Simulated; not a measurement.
System: ErC$_{2}$.

```
Er C
1.0
     3.14793    0.00000    0.00000
     0.00000    3.14793    0.00000
     0.00000    0.00000    4.14315
Er C
1 2
Direct
  0.00000 0.00000 0.00000
  0.50000 0.50000 0.34470
  0.50000 0.50000 0.65530
```

Space group P4/mmm; a structure generated by program, which may or may not match a known phase; computed without spin polarisation; no Hubbard U on the f states and no spin–orbit coupling.

All numbers below come from DFT PBE, scalar-relativistic, plane waves, PAW; 4f electrons in the core of a trivalent norm-conserving potential.

Q: What can the converged valence pseudo-density and electron localisation function tell about the bonding?

A: C–C (1.29 Å): the density is about 2.6 e/Å³ at the midpoint; the ELF peaks at about 0.90 between the atoms.
Er–C (2.64 Å): the density is about 0.24 e/Å³ at the midpoint; the ELF peaks at about 0.85 in the valence shell of C, 0.8 Å from its nucleus, and is about 0.15 at the midpoint; no shared electron pair shows on this line.

Q: Does the calculation make it a metal, or give it a gap?

A: It has no gap at the Fermi level in this calculation.

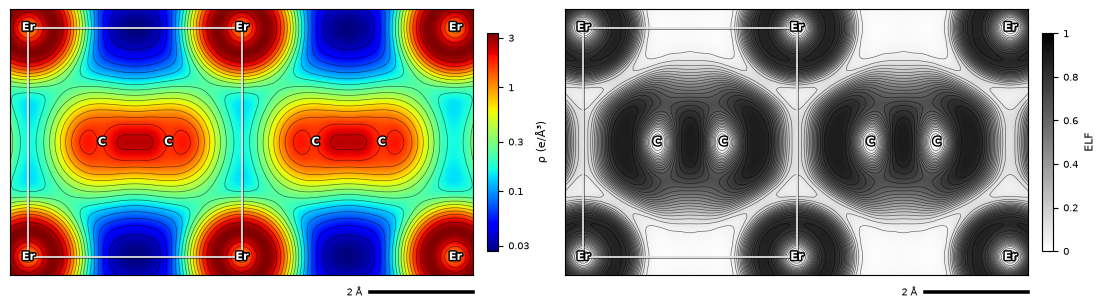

Computed valence pseudo-density and electron localisation function on the (11̄0) plane of the conventional cell, in this order. 

The density is the valence pseudo-density of a pseudopotential calculation; it isn't the true density close to the nuclei.

Time and hardware: the PBE cell relaxation behind this (3 atoms in its input) took 1.7 min of wall time on one thread of Arm Neoverse V2, with a peak memory of 0.57 GiB. Command: `dft run input.yaml --threads 1 --pin off --max-ram 2560MiB --backend cpu --events-out ev --progress --plain --runs-dir out`. The host was shared, and the program was a development build.
